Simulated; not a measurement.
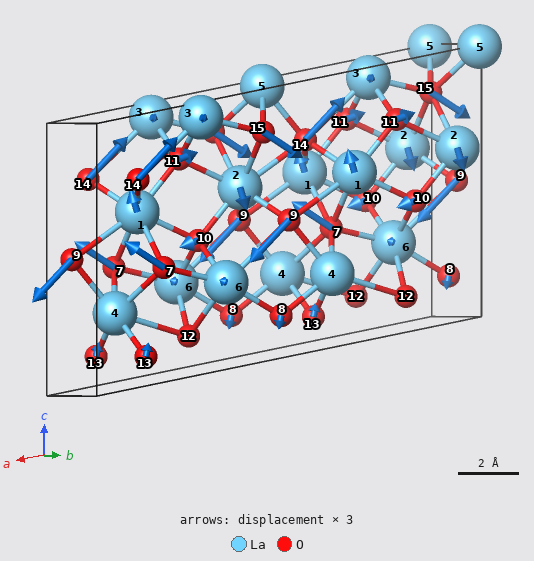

This is a relaxation of solid La$_{2}$O$_{3}$ (built on the B-type host type). The starting structure is drawn; blue arrows show the displacements (the part carried along by the change of the cell is left out), magnified 3 times.

The picture is a ball-and-stick view of the conventional cell (2 times the calculation's cell) (origin shifted), seen from a free direction. Lengths and directions refer to the drawn axes.

All numbers below come from an electronic-structure code, DFT, PBEsol, plane waves, PAW. Set-up: plane-wave cutoff 420 eV; k-point mesh 6 × 6 × 4; occupations fermi dirac; smearing width 0.02 eV; no spin polarisation; cell and atoms relaxed; force threshold 0.005 eV/Å.

Question: Atoms of which element are displaced furthest, and by how much?

Answer: Oxygen: up to 0.70 Å, against 0.28 Å for lanthanum.

Question: What did the optimiser do to the structure, and how much energy did it gain?

Answer: The largest moves relative to the cell, 0.70 Å, are those of O9 and O14. O9 goes along [1 0 −1]. Largest moves by element: O 0.70 Å, La 0.28 Å. The drawn cell changes as follows: a 14.772 → 13.853 Å (−6.2 %), b 3.804 → 3.905 Å (+2.7 %), c 9.225 → 9.067 Å (−1.7 %), β 100.4° → 102.5°; the volume changes by −6.0 %. Some distances before and after: La1–O15 3.704 → 2.702 Å, La3–O14 3.177 → 2.420 Å, La1–O9 2.952 → 3.620 Å, La3–O15 2.405 → 2.702 Å. New near contacts form: La1–O15 (3.70 → 2.70 Å), La2–O7 (3.70 → 2.70 Å). Among the angles between lasting bonds that change: La2–O15–La5 157.8° → 180.0°, La3–O14–La5 90.4° → 106.2°, La1–O14–La3 91.1° → 106.2°. The space group (tolerance 0.01 Å) goes from C2/m (No. 12) to P-3m1 (No. 164). The energy falls by 22.6 meV per atom in 9 accepted moves (12 points after the start). Largest force component: 0.057 eV/Å at the start, 0.002 eV/Å at the end. The pressure goes from −4.57 to −0.01 GPa. The line search rejected the trial step at point 1 of the run, counted from 0. The SCF was repeated twice at an unchanged geometry on a basis and grid sized afresh for the cell, which shifted the energy by 1.3 meV per atom at most. Cost: 6.4 min on 1 × NVIDIA H100 80GB HBM3 with 2 threads of AMD EPYC 7R13 Processor (Zen 3) (shared host), peak memory 1.4 GiB.
